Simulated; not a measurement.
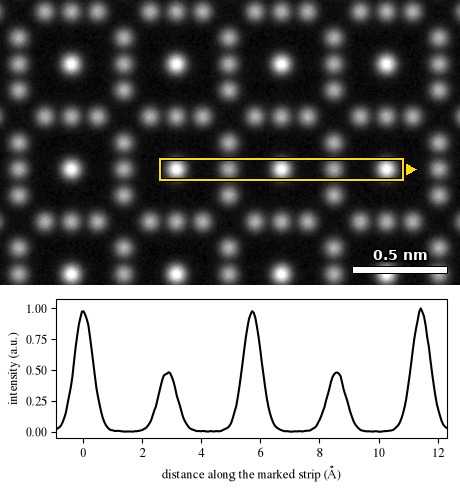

Z-contrast image of Hf (Pm-3n, No. 223) along [001]. The image is simulated as a sum over atoms of Z^1.7, blurred by a 0.71 Å probe (no channelling). The probe carries 15 % of its weight in a tail 2.5 times as wide. The display is stretched by a gamma of 0.65; percentages refer to the linear signal. Shot noise was added. Structure: the input geometry of an electronic-structure calculation (not necessarily at equilibrium); the starting structure was generated, so it need not be a known form of this composition.

```cif
data_structure
_symmetry_space_group_name_H-M 'Pm-3n'
_symmetry_Int_Tables_number 223
_cell_length_a 5.7061
_cell_length_b 5.7061
_cell_length_c 5.7061
_cell_angle_alpha 90.000
_cell_angle_beta 90.000
_cell_angle_gamma 90.000
_cell_volume 185.79
loop_
_atom_site_label
_atom_site_type_symbol
_atom_site_symmetry_multiplicity
_atom_site_Wyckoff_symbol
_atom_site_fract_x
_atom_site_fract_y
_atom_site_fract_z
_atom_site_occupancy
Hf1 Hf 2 a 0.00000 0.00000 0.00000 1
Hf2 Hf 6 c 0.25000 0.00000 0.50000 1
```

The curve is the intensity along the marked strip, in the direction of its arrowhead, with zero distance at the first column. Brightness is counted from the darkest point of the image.

List the columns that the line crosses, with their positions.

```tsv
position (Å)	atoms per repeat along the beam	height (% of the highest)
0.0	2 Hf	100
2.9	1 Hf	50
5.7	2 Hf	100
8.6	1 Hf	50
11.4	2 Hf	100
```

Time and hardware: the calculation behind this (8 atoms in its input) took 11 s of wall time on 4 threads of AMD EPYC 7R43 (Zen 3), with a peak memory of 0.94 GiB. Launch command: `dft run input.yaml --threads 4 --pin off --max-ram 8192MiB --backend cpu --events-out ev --progress --plain --runs-dir out`. The host was shared, and the program was a development build.
